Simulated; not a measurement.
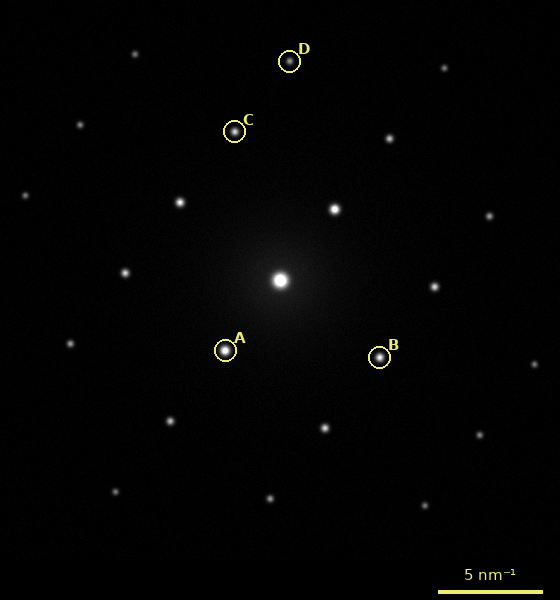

Kinematic zone-axis pattern, calculated for 100 keV electrons with B = 0.5 Å². The zone axis points towards the electron source and the pattern is seen from the source side.

Ti, space group Im-3m (No. 229), a = 3.281 Å. Structure: the input geometry of an electronic-structure calculation (not necessarily at equilibrium); the starting structure was generated, so it need not be a known form of this composition.

```
Ti
1.0
     3.28057    0.00000    0.00000
     0.00000    3.28057    0.00000
     0.00000    0.00000    3.28057
Ti
2
Direct
  0.00000 0.00000 0.00000
  0.50000 0.50000 0.50000
```

Spot A is indexed -1 1 0 and spot B 0 0 2.

Q: Give hkl for C, D.

A: C = −A − B = 1 -1 -2 (d = 1.339 Å). D = −2A − B = 2 -2 -2 (d = 0.947 Å).

Q: Which zone axis is this?

A: The cross product of A and B is parallel to [110]; every spot obeys hu + kv + lw = 0.

Q: What are the spacings of A and B and the angle between them?

A: d(A) = 2.320 Å, d(B) = 1.640 Å, and the angle is 90.0°.

Cost: the PBE single point behind this took 0.68 s of wall time on 4 threads (processor not recorded). The program was a development build.
